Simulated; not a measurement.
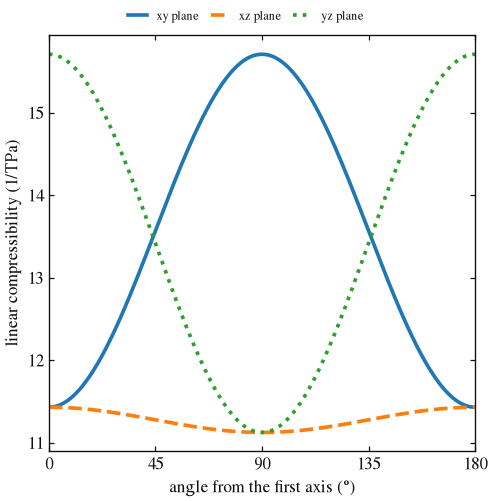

Computed with an electronic-structure code: elastic stress-strain coefficients at zero temperature from small strains of the given cell, Voigt order xx yy zz yz xz xy, Cartesian axes of the cell vectors; plane waves with PAW datasets, Γ-centred k mesh. Level: PBE, no spin polarisation.

| setting | value |
| --- | --- |
| wave cutoff | 420 eV |
| k mesh | 12×12×8 |
| occupations | Fermi–Dirac |
| smearing width | 0.15 eV |
| ions | relaxed |
| strain amplitude | 0.005 |

Structure:
```yaml
crystal:
  lattice:
    - [3.73261, 0.00000, 0.00000]
    - [0.00000, 4.33895, 0.00000]
    - [0.00000, 0.00000, 5.98513]
  atoms:
    - { symbol: Li, position: [0.00000, 0.00000, 0.63775] }
    - { symbol: Li, position: [0.50000, 0.50000, 0.36225] }
    - { symbol: Pb, position: [0.00000, 0.00000, 0.14400] }
    - { symbol: Pb, position: [0.50000, 0.50000, 0.85600] }
```

Figure. Linear compressibility under hydrostatic pressure as a function of direction in the xy, xz and yz planes for LiPb, space group Pmmn (No. 59) (cell built by us, not taken from a database).

The linear compressibility is 11.4, 15.7 and 11.1 1/TPa along x, y and z. Over all directions E runs from 24 to 46 GPa, a ratio of 1.87. E is 29 GPa along x, 24 GPa along y and 46 GPa along z, and 33 GPa along the body diagonal x + y + z. The Hill averages are K = 26 GPa and G = 13 GPa, Poisson's ratio 0.28; K/G = 1.98.

Note: metal sensitive to the k mesh.

Time and hardware: the PBE elastic-constant run behind this (4 atoms in its input) took 18 min of wall time on one thread of Intel Xeon 6975P-C (Granite Rapids), with a peak memory of 1.1 GiB. Launch command: `dft run input.yaml --threads 1 --pin off --max-ram 3072MiB --backend cpu --events-out ev --progress --plain --runs-dir out`. The host was shared with other jobs. The program was a development build.
